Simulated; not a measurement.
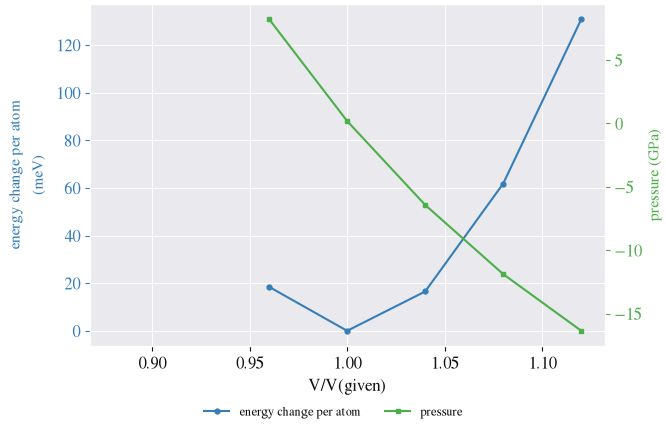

The figure shows the energy change per atom and pressure against V/V(given) for Ta, space group P6_3/mmc (No. 194).

Cell as given: a = 2.917 Å, b = 2.917 Å, c = 5.175 Å, α = 90.00°, β = 90.00°, γ = 120.00°; 2 atoms.

Computed with an electronic-structure code: plane-wave DFT, scalar-relativistic PAW made under PBE with cores redone for the functional, no dispersion; the given relaxed cell is scaled uniformly, energy at zero smearing counts from the unscaled cell, pressure at the given Fermi-Dirac smearing is positive in compression. Level: RPBE, no spin polarisation.

- wave cutoff: 420 eV
- smearing width: 0.1 eV
- k mesh: 14×14×7

V(given) is 19.07 Å³/atom.

The points at V/V(given) 0.88 and 0.92 are left out of the plot. What values does the calculation give there?

| V/V(given) | energy change per atom (meV) | pressure (GPa) |
| --- | --- | --- |
| 0.88 | 191 | 29.74 |
| 0.92 | 79 | 17.96 |

Run times: 7 timed runs behind this (RPBE equation of state; inputs of 2 atoms) took 1.5 to 2.6 s of wall time each (median 2.2 s), on 2 threads of Arm Neoverse V1. The hosts were shared with other jobs. The program was a development build.
